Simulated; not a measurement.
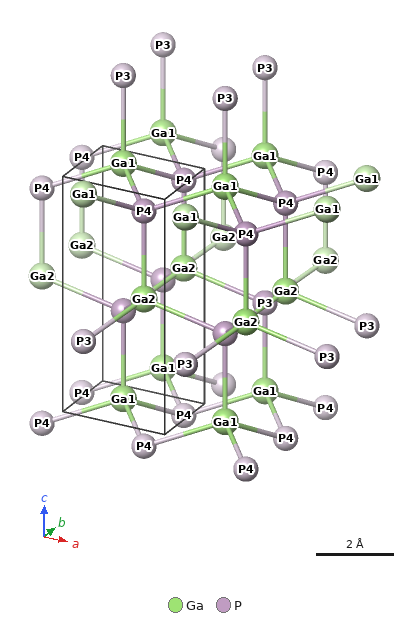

Figure 1. The input geometry (ball-and-stick view of the cell of the calculation, repeated 2 × 2 × 1, seen slightly off an axis; neighbours outside the cell are drawn fainter; atoms are numbered from 1 in the order of the input).

GW calculation of GaP

- system: GaP (4 atoms in the cell)
- method: G0W0 on PBE, plane waves, PAW, no spin polarisation

The structure was built on a prototype by a generator. The geometry comes from this level: r2SCAN. It belongs to a series of runs on one base structure; here: k mesh. Figures and captions count atoms from 1; the log counts them from 0 in places.

The program's output:
```
Engine: dft, x86_64-unknown-linux-gnu
Pseudopotentials: kind: paw
Pseudopotential: Ga, paw, valence charge 13, recommended cutoff 420 eV (normal), Ga.paw
Pseudopotential: P, paw, valence charge 5, recommended cutoff 420 eV (normal), P.paw
Functional definition: PBE
  parameter kappa = 0.804
  parameter beta = 0.06672455060314922
  exchange = pbe_x(kappa = kappa, mu = beta*pi^2/3)
  correlation = pbe_c(beta = beta)
Crystal: 4 atoms, lattice volume = 81.013 Å³
Basis set: ecut = 420 eV, 1581 PW (Γ)
Bands: 22, of which v1, the nominal top of the filled ones, is band 18 counted from 1 (17 counted from 0)
Symmetry: 12 space group operations
Space group: P63mc (ITA 186), of the structure as read, at distance tolerance 4.3e-5 Å
k-points: 21 of 144 (time reversal used)
Non-local potential: Ga, projectors of the file, l = 0: 2, l = 1: 2, l = 2: 3, l = 3: 1
Non-local potential: P, projectors of the file, l = 0: 2, l = 1: 2, l = 2: 2
PAW form: soft (Blöchl's): semilocal exchange-correlation on the pseudo side does not see the compensation charge
PAW one-centre angular grid: Ga, 590 points (default); XC on 64 Gauss nodes
PAW one-centre angular grid: P, 110 points (default); XC on 64 Gauss nodes
Initial density: superposition of atomic densities (neutral atoms: chi_scale 0, normalization atom), corrected by the library's trained network
Initial wavefunctions: pseudopotential atomic-orbital guess
Functional: x = pbe(κ = 0.804, μ = 0.2195149727645171), c = pbe(β = 0.06672455060314922)
SCF iter   1: F=—  HF=-9079.050922 eV  |F-HF|=—  |Δ(HF+E_count)|=         —  Δρ=1.34e-3  dr2=1.90e-3  ethr=1.77e-3  ⟨swp⟩=5.2  Hψ=1959  notcnv=0  defer=40
preconditioner: auto → Resta (q_TF=auto, 2.383 Å⁻¹)  ε∞=4.2  [insulator: Δε(μ)=1.361 eV  Ē_g=13.919 eV  n_scr=22 (ndim 8)  ℏωp=24.8 eV  f_vac=0.022  ε∞_Penn≈4.2]
SCF iter   2: F=—  HF=-9079.047774 eV  |F-HF|=—  |Δ(HF+E_count)|=   3.15e-3  Δρ=8.74e-4  dr2=4.43e-4  ethr=5.28e-6  ⟨swp⟩=3.0  Hψ=1124  notcnv=0  defer=41
SCF iter   3: F=—  HF=-9079.047655 eV  |F-HF|=—  |Δ(HF+E_count)|=   1.19e-4  Δρ=3.67e-4  dr2=1.30e-4  ethr=1.23e-6  ⟨swp⟩=2.0  Hψ=879  notcnv=0  defer=40
SCF iter   4: F=—  HF=-9079.047719 eV  |F-HF|=—  |Δ(HF+E_count)|=   6.35e-5  Δρ=1.35e-4  dr2=1.80e-5  ethr=3.60e-7  ⟨swp⟩=2.0  Hψ=614  notcnv=0  defer=37
SCF iter   5: F=—  HF=-9079.047733 eV  |F-HF|=—  |Δ(HF+E_count)|=   1.42e-5  Δρ=4.33e-5  dr2=1.56e-6  ethr=5.01e-8  ⟨swp⟩=2.2  Hψ=798  notcnv=0  defer=34
SCF iter   6: F=-9079.047735 eV  HF=-9079.047735 eV  |F-HF|=9.55e-9  |Δ(HF+E_count)|=   1.97e-6  Δρ=7.74e-6  dr2=3.18e-8  ethr=2.78e-10  ⟨swp⟩=6.8  Hψ=2355  notcnv=0
SCF 1 converged in 6 iterations: F = -9079.047735 eV  dr2 = 3.18e-8
  greatest PAW one-centre occupation: 0.994 electrons in one spin orbital (limit 2), on the Ga atom at site 0 (counted from 0), in its partial waves of l = 2
```

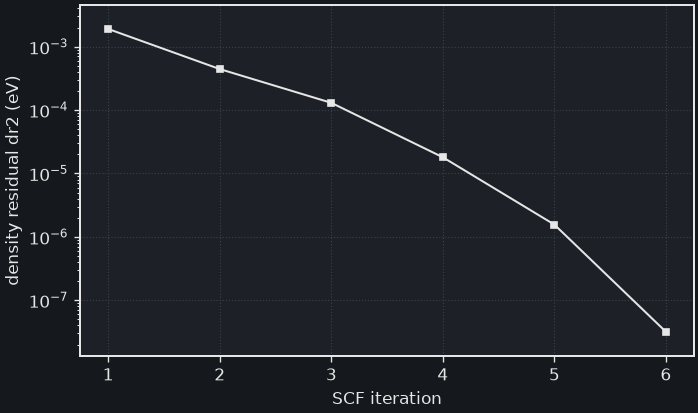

Figure 2. Convergence of the self-consistent field: density residual dr2 against the SCF iteration. The residual falls at every step.

```
NSCF: frozen V_eff on 21 k-points
G₀W₀ screening: q 1/21
G₀W₀ screening: q 2/21 (q-point 17)
G₀W₀ screening: q 3/21 (q-point 5)
G₀W₀ screening: q 4/21 (q-point 8)
G₀W₀ screening: q 5/21 (q-point 14)
G₀W₀ screening: q 6/21 (q-point 16)
G₀W₀ screening: q 7/21 (q-point 18)
G₀W₀ screening: q 8/21 (q-point 4)
G₀W₀ screening: q 9/21 (q-point 6)
G₀W₀ screening: q 10/21 (q-point 7)
G₀W₀ screening: q 11/21 (q-point 9)
G₀W₀ screening: q 12/21 (q-point 11)
G₀W₀ screening: q 13/21
G₀W₀ screening: q 14/21 (q-point 15)
G₀W₀ screening: q 15/21 (q-point 20)
G₀W₀ screening: q 16/21 (q-point 10)
G₀W₀ screening: q 17/21 (q-point 12)
G₀W₀ screening: q 18/21 (q-point 2)
G₀W₀ screening: q 19/21
G₀W₀ screening: q 20/21 (q-point 21)
G₀W₀ screening: q 21/21 (q-point 3)
G₀W₀ self-energy: k 1/14
G₀W₀ self-energy: k 2/14
G₀W₀ self-energy: k 3/14
G₀W₀ self-energy: k 4/14
G₀W₀ self-energy: k 5/14
G₀W₀ self-energy: k 6/14
G₀W₀ self-energy: k 7/14
G₀W₀ self-energy: k 8/14
G₀W₀ self-energy: k 9/14
G₀W₀ self-energy: k 10/14
G₀W₀ self-energy: k 11/14
G₀W₀ self-energy: k 12/14
G₀W₀ self-energy: k 13/14
G₀W₀ self-energy: k 14/14
SCF converged after 6 iterations
Free energy (F): -9079.047735 eV
Harris-Foulkes:  -9079.047735 eV  (|F-HF|=9.55e-9)
Internal energy: -9079.047735 eV  (E = F + TS)
E sigma→0 (E₀):  -9079.047735 eV
Fermi energy:    7.181305 eV
--- Per-component energies (eV) ---
  E_band       = -116.726574
  E_kinetic    = 372.686504
  E_local      = -4406.849026  (includes V_loc(G=0)·N_el)
  E_nonlocal   = 917.788647
  E_hartree    = 2037.982661
  E_xc         = -261.537744
  E_vxc        = -238.040504  (∫ρ·V_xc dr)
  E_paw        = -5116.910034  (= ΣΔE_a)
  E_vpaw       = -838.268705  (= ΣTr[D̂ρ^β])
  E_aug_tail   = -0.000205  (compensation charges beyond the density's cutoff)
  E_ewald      = -2622.208537
  E_smearing   = -0.000000  (= −TS)
  E_closure    = -0.000000  (closes the sum)
  Σ components = -9079.047735   (vs F -9079.047735, Δ=0.00e0)
--- Band table (eV; the first three rows and the last of 21) ---
  k-point 0: bands = ["-7.5399", "-7.4574", "-7.4522", "-7.4522", "-7.4378", "-7.4378", "-7.3676", "-7.3676", "-7.3474", "-7.3474", "-5.4185", "-3.3699", "0.4317", "5.9413", "5.9413", "6.9946", "7.1813", "7.1813", "8.5495", "9.0134", "10.8292", "10.8292"]
  k-point 1: bands = ["-7.5286", "-7.4705", "-7.4506", "-7.4506", "-7.4404", "-7.4404", "-7.3642", "-7.3642", "-7.3499", "-7.3499", "-5.2185", "-3.8561", "1.2875", "5.3753", "6.0878", "6.0878", "6.9512", "6.9512", "8.7504", "9.8819", "11.0405", "11.0405"]
  k-point 2: bands = ["-7.5004", "-7.5004", "-7.4460", "-7.4460", "-7.4460", "-7.4460", "-7.3566", "-7.3566", "-7.3566", "-7.3566", "-4.6503", "-4.6503", "3.1572", "3.1572", "6.4803", "6.4803", "6.4803", "6.4803", "9.3213", "9.3213", "11.5937", "11.5937"]
  k-point 20: bands = ["-7.5511", "-7.5511", "-7.4177", "-7.4177", "-7.4141", "-7.4141", "-7.3613", "-7.3613", "-7.3595", "-7.3595", "-2.6285", "-2.6285", "0.4868", "0.4868", "3.2219", "3.2219", "5.4334", "5.4334", "9.6489", "9.6489", "11.9873", "11.9873"]
--- G₀W₀: contour deformation, 6 samples at zero and on the imaginary axis and 1 off it, 144 q-points, 131 empty bands' worth ---
  eigenvalues of the whole cell's RPA ε∞ on this k-mesh (on a slab, of 1 + 4πα/V) = 9.9854, 11.0589, 11.0589; static W/v taken at q = 0 is 0.092907
  bands read: the sum over 149 bands ends inside a degenerate multiplet in 8 slots, whose members it reads at an even weight; the widest, k=2: bands 147 to 150 (counted from 1) at 3/4 each
  gw.qp_kpoints: band_edges: 14 of 21 stored k-points solved, in 1 pass; an edge of the gap read off the rows below is read off those points alone
    valence top: of the k-points left out ik 4 came nearest to being solved in a further pass, in band 18 (counted from 1, as in the quasiparticle table): it holds the edge there only if its correction is more favourable than any solved in that band by at least 0.623 eV; those differ by 0.184 eV
    conduction bottom: of the k-points left out ik 4 came nearest to being solved in a further pass, in band 19 (counted from 1, as in the quasiparticle table): it holds the edge there only if its correction is more favourable than any solved in that band by at least 0.592 eV; those differ by 0.411 eV
    ik  band        ε_KS         Σx   Σc(E_QP)       V_xc       Z   E_QP_lin       E_QP  E_QP is
     0    17      7.1813   -17.1269     1.3645   -15.4363  0.7670     6.8541     6.8552  root
     0    18      7.1813   -17.1269     1.3645   -15.4363  0.7670     6.8541     6.8552  root
     0    19      8.5495    -9.3777    -3.6842   -13.4538  0.7847     8.9431     8.9415  root
     0    20      9.0134   -10.8892    -3.8582   -15.3191  0.7800     9.5886     9.5851  root
     1    17      6.9512   -16.9817     1.4385   -15.2000  0.7663     6.6068     6.6080  root
     1    18      6.9512   -16.9817     1.4385   -15.2000  0.7663     6.6068     6.6080  root
     1    19      8.7504    -9.2814    -3.7411   -13.4258  0.7840     9.1556     9.1538  root
     1    20      9.8819   -10.1645    -4.0327   -14.7403  0.7742    10.4287    10.4250  root
     2    17      6.4803   -16.7644     1.5964   -14.7906  0.7641     6.1012     6.1029  root
     2    18      6.4803   -16.7644     1.5964   -14.7906  0.7641     6.1012     6.1029  root
     2    19      9.3213    -9.1378    -3.9028   -13.4825  0.7811     9.7655     9.7632  root
     2    20      9.3213    -9.1378    -3.9028   -13.4825  0.7811     9.7655     9.7632  root
     3    17      6.6154   -16.6037     1.4159   -14.8303  0.7664     6.2565     6.2579  root
     3    18      6.8281   -16.9263     1.4829   -15.0920  0.7657     6.4754     6.4767  root
     3    19      9.4167    -8.6572    -3.8376   -12.8549  0.7803     9.7783     9.7768  root
     3    20     10.0027    -9.9502    -3.9748   -14.4183  0.7727    10.4991    10.4960  root
     5    17      6.0261   -16.4738     1.7240   -14.3444  0.7610     5.6186     5.6207  root
     5    18      6.0261   -16.4738     1.7240   -14.3444  0.7610     5.6186     5.6207  root
     5    19     10.0219    -8.4436    -4.0267   -12.8514  0.7762    10.4047    10.4029  root
     5    20     10.0219    -8.4436    -4.0267   -12.8514  0.7762    10.4047    10.4029  root
     6    17      5.5390   -15.8298     1.7087   -13.6988  0.7594     5.1143     5.1167  root
     6    18      6.2270   -16.6843     1.7043   -14.5885  0.7621     5.8337     5.8356  root
     6    19      8.9418    -7.9059    -3.6800   -11.8024  0.7864     9.1588     9.1583  root
     6    20     10.2045    -9.0210    -4.1582   -13.6473  0.7725    10.6756    10.6726  root
     7    17      5.7094   -16.2797     1.7679   -14.0969  0.7591     5.2922     5.2945  root
     7    18      5.9287   -16.4916     1.7862   -14.2950  0.7599     5.5161     5.5183  root
     7    19      8.7894    -8.0834    -3.6525   -11.9808  0.7876     9.0349     9.0343  root
     7    20      9.6818    -8.2257    -3.9553   -12.5006  0.7806    10.0026    10.0013  root
     8    17      5.3496   -16.2486     1.9800   -13.8245  0.7545     4.9027     4.9056  root
     8    18      5.3496   -16.2486     1.9800   -13.8245  0.7545     4.9027     4.9056  root
     8    19      9.2202    -8.1732    -3.7525   -12.1925  0.7846     9.4877     9.4870  root
     8    20      9.2202    -8.1732    -3.7525   -12.1925  0.7846     9.4877     9.4870  root
     9    17      4.7104   -15.4216     2.0210   -12.9164  0.7502     4.2222     4.2262  root
     9    18      5.9726   -16.6080     1.7999   -14.4016  0.7601     5.5639     5.5660  root
     9    19      8.7079    -7.6898    -3.6590   -11.5288  0.7887     8.8883     8.8879  root
     9    20     10.0477    -8.7090    -4.1073   -13.2449  0.7752    10.4786    10.4762  root
    10    17      5.2035   -15.8815     1.9042   -13.5270  0.7553     4.7501     4.7532  root
    10    18      5.6672   -16.4200     1.8856   -14.1092  0.7577     5.2395     5.2420  root
    10    19      8.8824    -7.7761    -3.6995   -11.6771  0.7874     9.0844     9.0839  root
    10    20      8.9694    -8.4950    -3.6880   -12.4546  0.7856     9.2418     9.2410  root
    11    17      5.0762   -16.1841     2.0889   -13.6381  0.7517     4.6157     4.6192  root
    11    18      5.0762   -16.1841     2.0889   -13.6381  0.7517     4.6157     4.6192  root
    11    19      8.8684    -8.4181    -3.6474   -12.3172  0.7864     9.1208     9.1201  root
    11    20      8.8684    -8.4181    -3.6474   -12.3172  0.7864     9.1208     9.1201  root
    17    17      5.2220   -16.1377     1.9395   -13.7666  0.7545     4.7876     4.7904  root
    17    18      5.2220   -16.1377     1.9395   -13.7666  0.7545     4.7876     4.7904  root
    17    19      9.6279    -8.5999    -3.8421   -12.7599  0.7807     9.9469     9.9457  root
    17    20      9.6279    -8.5999    -3.8421   -12.7599  0.7807     9.9469     9.9457  root
    18    17      4.0574   -15.7387     2.4129   -12.8288  0.7370     3.5549     3.5604  root
    18    18      4.3059   -15.8815     2.3912   -12.9806  0.7398     3.7908     3.7963  root
    18    19      9.3962    -6.1813    -3.7260    -9.9378  0.7918     9.4267     9.4267  root
    18    20     12.1503    -8.9705    -5.0210   -14.5866  0.7323    12.7543    12.7454  root
    20    17      5.4334   -16.3351     1.9132   -13.9994  0.7560     5.0084     5.0109  root
    20    18      5.4334   -16.3351     1.9132   -13.9994  0.7560     5.0084     5.0109  root
    20    19      9.6489    -8.4255    -3.9288   -12.6990  0.7815     9.9950     9.9936  root
    20    20      9.6489    -8.4255    -3.9288   -12.6990  0.7815     9.9950     9.9936  root
```

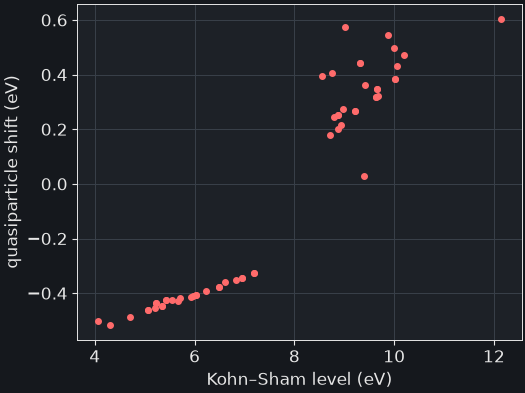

Figure 3. Quasiparticle corrections (linearised) against the Kohn–Sham levels, for the bands and k-points computed. On this mesh the gap goes from 1.37 to 2.03 eV.

This output came from the following input.

Input:
```yaml
crystal:
  lattice:
    - [3.8421141799, 0.0, 0.0]
    - [-1.92105709, 3.327368484, 0.0]
    - [0.0, 0.0, 6.3369870875]
  atoms:
    - { symbol: Ga, position: [0.3333333333, 0.6666666667, 0.0005908133] }
    - { symbol: Ga, position: [0.6666666667, 0.3333333333, 0.5005908133] }
    - { symbol: P, position: [0.3333333333, 0.6666666667, 0.3744091867] }
    - { symbol: P, position: [0.6666666667, 0.3333333333, 0.8744091867] }
kpoints:
  mp_grid: { grid: [6, 6, 4] }
hamiltonian:
  xc: pbe
scf:
  occupations: { method: fixed }
gw:
  n_empty_bands: 131
  ecut_chi: 80
  qp_bands: [v2, c2]
  qp_kpoints: band_edges
  screening: { model: contour_deformation }
```

Launched with:
```bash
dft run input.yaml --threads 2 --pin off --max-ram 3686MiB --backend cpu --events-out ev --progress --plain --runs-dir out
```

Key numbers:

| quantity | value |
| --- | --- |
| outcome | converged |
| space group (tolerance 0.01 Å) | P6₃mc (186) |
| electrons treated | 36 |
| free energy | −9079.0477 eV |
| Fermi energy | 7.181 eV |
| gap on the k-point mesh | 1.37 eV |
| quasiparticle gap on the mesh | 2.03 eV |
| hardware | 2 threads of Intel Xeon (Granite Rapids), 192 GiB of memory available, shared host |
| wall time | 59 s (CPU time 1.9 min) |
| peak memory | 0.56 GiB |

The GW levels are not extrapolated in basis or mesh.
